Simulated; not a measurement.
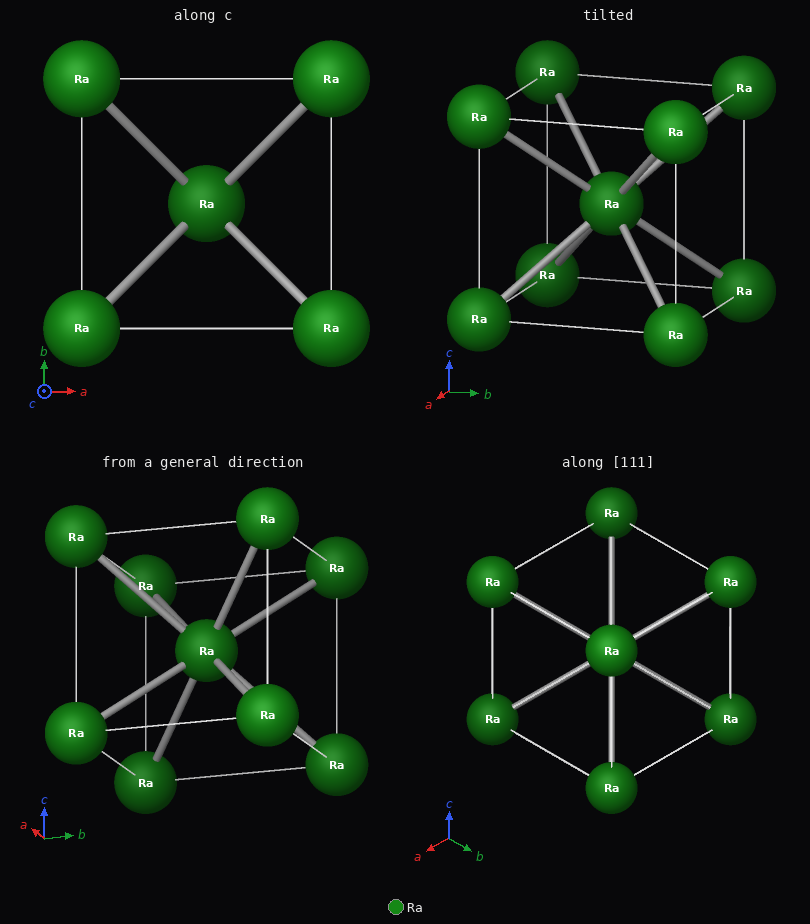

This ball-and-stick model is shown along the c axis, slightly off an axis, from a general direction and along [111]. The conventional unit cell is drawn as a box.

The bonds drawn are Ra–Ra up to 4.99 Å (cut-off distances).

Question: How many atoms does the cell contain?

Answer: 2 (radium), counting shared atoms by their share.

Question: Which of the 230 space groups is it?

Answer: Im-3m (No. 229), with Ra on 2a.

Question: Which known structure type is this?

Answer: Body-centred cubic (W type).

Question: Which atoms are bonded to Ra?

Answer: Each Ra has eight Ra in a cubic arrangement.

Question: How do the bonded atoms link up through the crystal?

Answer: The bonds build a three-dimensional framework.

The structure was taken from the standard structure of this element. Earlier steps of the study may have refined or changed the cell and positions. An electronic-structure calculation with the program was run on it.

Timing: the PBEsol single point behind this took 1.4 s of wall time on 8 threads of Arm Neoverse V1, with a peak memory of 0.55 GiB. Command: `dft run input.yaml --threads 8 --pin off --max-ram 14336MiB --backend cpu --events-out ev --progress --plain --runs-dir out`. The host was shared, and the program was a development build.
